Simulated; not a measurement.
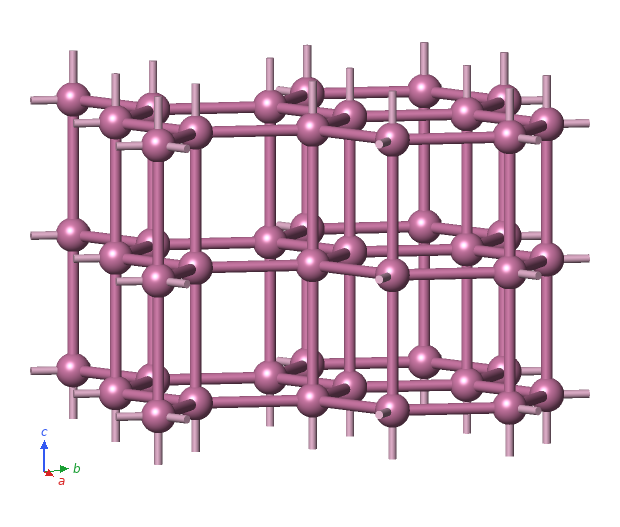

A cut-out of a periodic net derived from a crystal structure. Nodes are coloured by topological kind. Short stubs are edges that leave the cut-out.

Classify the net: periodicity, connectivity, name.

A uninodal 5-connected, three-periodic net. It is the bnn net, known from eclipsed honeycomb layers linked along c.

Give point symbol and coordination sequence.

4⁶·6⁴, sequence 5, 14, 29, 50, 77.

Origin of the net. The compound is ZnO (space group P6_3/mmc, No. 194), taken as coordinates from a relaxation with DFT, HSE06, plane waves, PAW; the starting structure was generated, so it need not be a known form of this composition. Bonds are taken as O–Zn below 2.5 Å. Simplification: prune 0- and 1-connected atoms, fold 2-connected ones into links. Zn and O are 5-connected nodes.

The HSE06 relaxation behind this (4 atoms in its input) needed 5.2 min of wall time on 2 threads (processor not recorded). The program was a development build.
